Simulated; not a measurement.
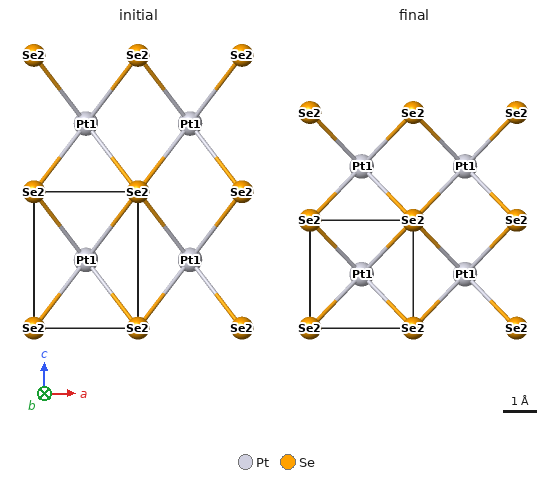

The structure of crystalline PtSe (built on the CuAu (L1_0)_123 type) (coarse preliminary run) before (left) and after (right) a relaxation, at one scale.

Style: ball-and-stick. Shown: the cell of the calculation, repeated 2 × 1 × 2 with one cell outlined, along the b axis.

Case: CuAu (L1_0) type (P4/mmm, No. 123).

Computed with DFT r2SCAN, scalar-relativistic, plane waves, PAW.

Input file:
```yaml
crystal:
  lattice:
    - [3.2077351364, 0.0, 0.0]
    - [0.0, 3.2077351364, 0.0]
    - [0.0, 0.0, 4.204424268]
  atoms:
    - { symbol: Pt, position: [0.5, 0.5, 0.5] }
    - { symbol: Se, position: [0.0, 0.0, 0.0] }
basis:
  ecutwfc: 500
kpoints:
  mp_grid: { grid: [6, 6, 4] }
hamiltonian:
  xc: r2scan
scf:
  occupations: { method: gaussian, width: 0.1 }
  lower_state_search: "off"
output:
  forces: true
  stress: true
  eigenvalues: true
relax:
  adjacent_minimum: "off"
  f_tol: 0.04
  max_steps: 70
  cell: { stress_tol: 0.4 }
```

Run as
```bash
dft run input.yaml --threads 1 --pin off --max-ram 2560MiB --backend cpu --events-out ev --progress --plain --runs-dir out
```

Summarise the run.

Answer. The atoms keep their places relative to the cell (all moves are under 0.005 Å). The volume changes by −22.0 %, with a = b 3.208 → 3.187 Å (−0.6 %), c 4.204 → 3.323 Å (−21.0 %). Near-neighbour distances that change, for instance: Se2–Se2 4.204 → 3.323 Å, Pt1–Se2 3.093 → 2.800 Å. The space group stays P4/mmm (No. 123). Over 5 accepted moves (6 points after the start) the energy falls by 460 meV per atom. All forces vanish by symmetry, so only the cell relaxes. Pressure: −19.57 GPa at the start and 0.13 GPa at the end. At 1 point the geometry stayed and the basis and grid were re-selected for the new cell (energy shift of 0.5 meV per atom at most each time). The run took 14 s on 1 thread of Intel(R) Xeon(R) 6975P-C (Granite Rapids), on a shared host, peak memory 0.48 GiB.

Limits of the set-up: the k-point mesh may be coarse for a cell with partly filled bands.
